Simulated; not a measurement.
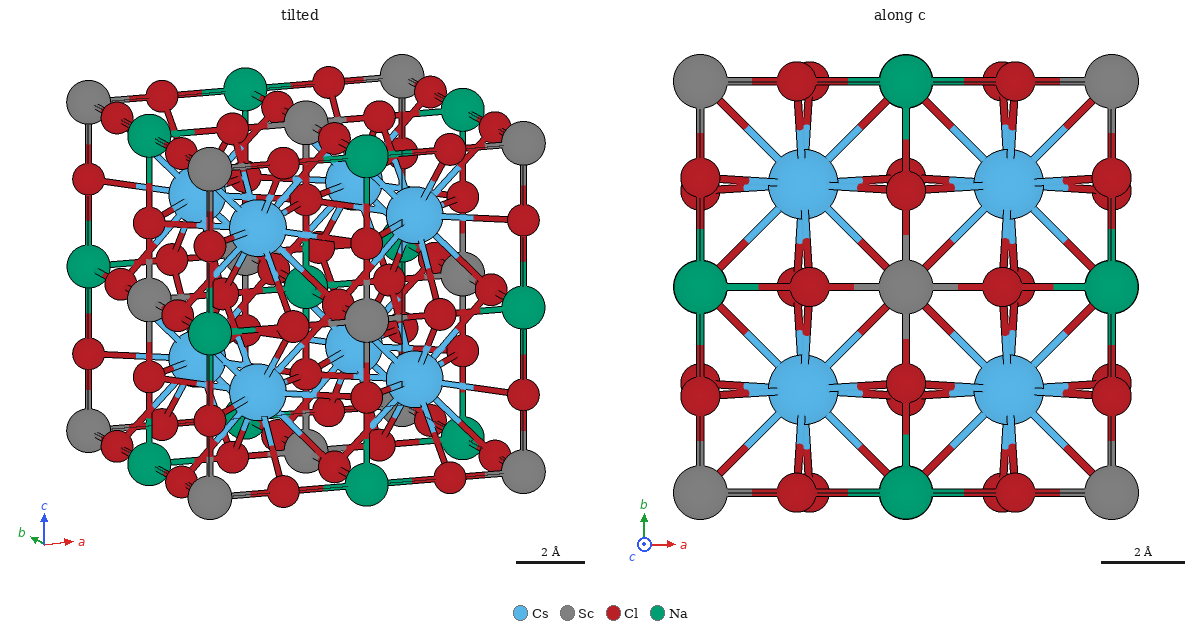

This ball-and-stick model is shown slightly off an axis and along the c axis. The conventional unit cell is drawn as a box. Cell: a = 9.94 Å, b = 9.94 Å, c = 9.94 Å, α = 90.00°, β = 90.00°, γ = 90.00°.

The model is a generated cell, made by putting these elements into a known structure type (the compound may or may not exist in this form); its atoms and cell weren't optimised. It was the input of a calculation with the program.

Q: Describe the crystal.

A: This is Cs₂NaScCl₆. It belongs to space group Fm-3m (No. 225) and has a face-centred cubic lattice. It belongs to the family called double perovskite (elpasolite, K₂NaAlF₆ type). The cell comprises 4 formula units: 8 Cs, 4 Na, 4 Sc, 24 Cl. Cs is coordinated by twelve Cl in a cuboctahedral arrangement at about 3.5 Å. The coordination shell of Sc holds six Cl in an octahedral arrangement at about 2.3 Å. The coordination shell of Cl holds four Cs, one Sc and one Na in a distorted octahedral arrangement (about 3.5 Å to Cs, 2.3 Å to Sc, 2.6 Å to Na). About every Na there are six Cl in an octahedral arrangement at about 2.6 Å. With all bonds counted the structure is a three-dimensional framework. Leaving out the bonds to Cs and Na, what remains is separate ScCl6 groups.

Results below were computed with DFT, PAW plane waves, PBE; the settings were an energy cutoff of 420 eV, k-points about 0.18 Å⁻¹ apart, cold smearing of 0.021 eV, no spin polarisation.

Q: Metal or not?

A: An insulator at this level, with a gap of 4.40 eV on the k-mesh.

Q: How are the electrons shared out in a Bader analysis?

A: Cs +0.85 e; Na +0.86 e; Sc +1.87 e; Cl -0.74 e.

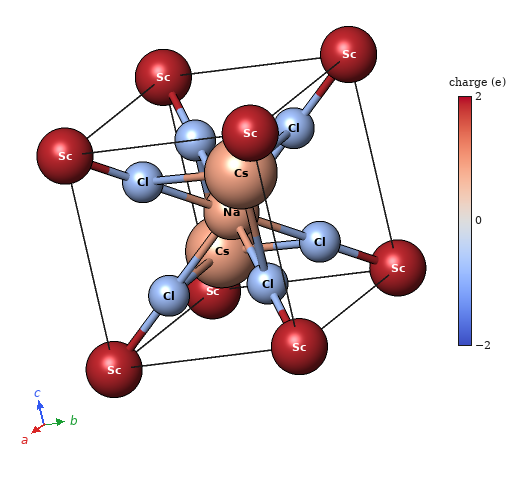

The atoms coloured by those charges. The run's cell of 10 atoms is drawn, so axes and origin can differ from the first picture.

Q: Does the calculation find this structure at rest?

A: No. The largest force is 1.61 eV/Å, on Cl. The pressure is 9.6 GPa, so the cell would expand.

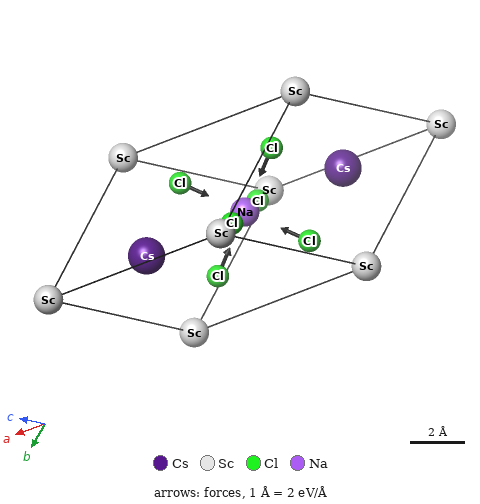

The forces as arrows. The run's cell of 10 atoms is drawn, so axes and origin can differ from the first picture.

Timing: the run behind this (10 atoms in its input) needed 76 s of wall time on one thread of Arm Neoverse V2, with a peak memory of 0.76 GiB. The command was `dft run input.yaml --threads 1 --pin off --max-ram 2560MiB --backend cpu --events-out ev --progress --plain --runs-dir out`. The host was shared with other jobs. The program was a development build.
